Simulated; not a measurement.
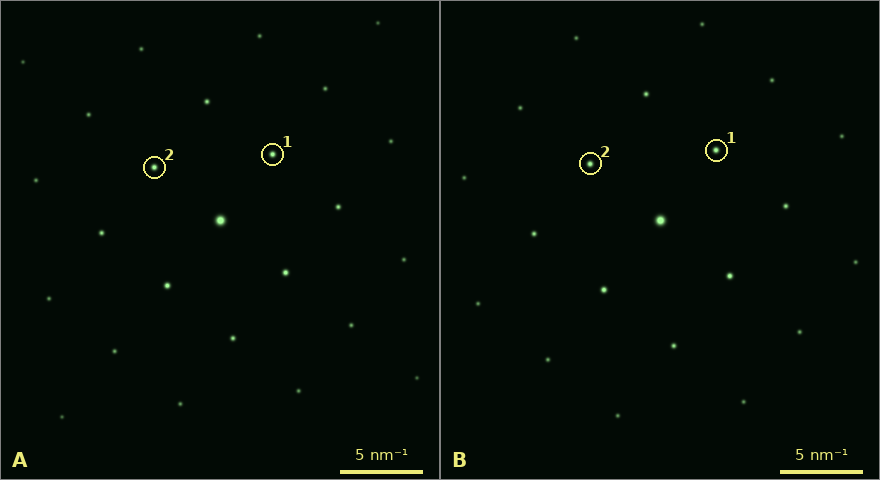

Kinematic electron diffraction patterns (300 kV, B = 0.5 Å², same scale) along [110] of the run's own cell, for the start and the end of one relaxation of ZrSi2 with DFT PBE, scalar-relativistic, plane waves, PAW. k mesh 14×14×14. The start is a generated model structure, and the relaxation ends in the nearest stationary point of its symmetry, not necessarily the ground state. Spot 1 is -1 1 -1 and spot 2 is -1 1 1 in both.

Start structure:

```
Zr Si
1.0
    -1.93627    1.93627    6.73235
     1.93627   -1.93627    6.73235
     1.93627    1.93627   -6.73235
Zr Si
2 4
Cartesian
  0.0000 0.0000 0.0000
  0.0000 1.9363 3.3662
  0.0000 0.0000 5.6080
  1.9363 0.0000 2.2419
  1.9363 0.0000 4.4905
  0.0000 0.0000 7.8567
```

Which pattern belongs to the start structure, and which to the relaxed one?

A is the start: its cell gives d(1) = 1.936 Å, d(2) = 1.936 Å and an angle of 90.0°. B is the relaxed structure, with d(1) = 1.820 Å (-6.0 %), d(2) = 1.820 Å (-6.0 %) and 90.0°.

Summarise the relaxation behind the change.

The volume changed by +2.5 % to 17.25 Å³ an atom; with the mean shift removed, the atoms moved by up to 0.08 Å relative to the cell; the space group stayed I4_1/amd (No. 141); the free energy fell by 110 meV an atom. Relaxed cell: a = 8.227 Å, b = 8.227 Å, c = 8.227 Å, α = 154.44°, β = 154.44°, γ = 36.46°.

The PBE cell relaxation behind this (6 atoms in its input) took 7.5 min of wall time on one thread of Arm Neoverse V1, with a peak memory of 0.75 GiB. The command was `dft run input.yaml --threads 1 --pin off --max-ram 2560MiB --backend cpu --events-out ev --progress --plain --runs-dir out`. The host was shared, and the program was a development build.
